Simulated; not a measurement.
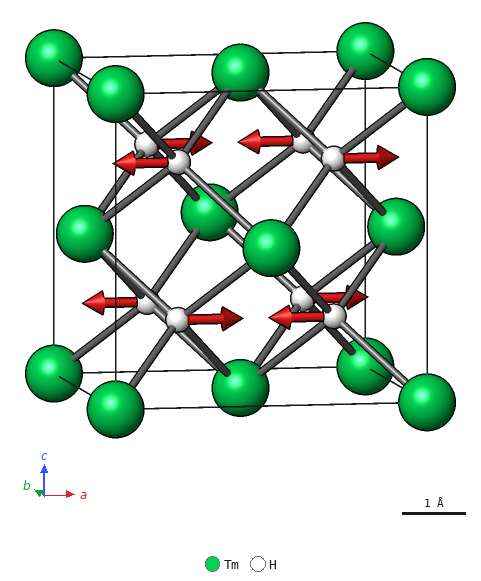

Normal modes of a crystal of TmH2 (a generated structure), space group Fm-3m (No. 225), at the zone centre. The optical levels lie at 934 (×3), 1154 (×3) cm⁻¹. One mode is drawn. The red arrows are the displacements of the atoms (eigenvector over the root of the mass), of arbitrary overall length and sign. A ball-and-stick model of the conventional cell (4 times the calculation's cell), seen slightly off an axis. Lengths and directions refer to the drawn axes.

Level of theory: DFT PBE, scalar-relativistic, plane waves, PAW; 4f electrons in the core of a trivalent norm-conserving potential. Set-up: plane-wave cutoff 690 eV; k-point mesh 16 × 16 × 16; occupations fermi dirac; smearing width 0.15 eV; no spin polarisation.

The frequencies depend somewhat on the k-mesh and the smearing.

To which level does it belong?

Answer. The level at 1154 cm⁻¹. This is the T₂g mode (triply degenerate; one member of the set is drawn), the highest optical level, Raman-active by symmetry. The Tm atoms stay at rest; all motion is along a; atoms of one kind move against one another, with no net shift of their sublattice.

Cost: the PBE phonon run behind this took 68 s of wall time on one thread of Arm Neoverse V1, with a peak memory of 0.86 GiB. Command: `dft run input.yaml --threads 1 --pin off --max-ram 2560MiB --backend cpu --events-out ev --progress --plain --runs-dir out`. The host was shared with other jobs. The program was a development build.
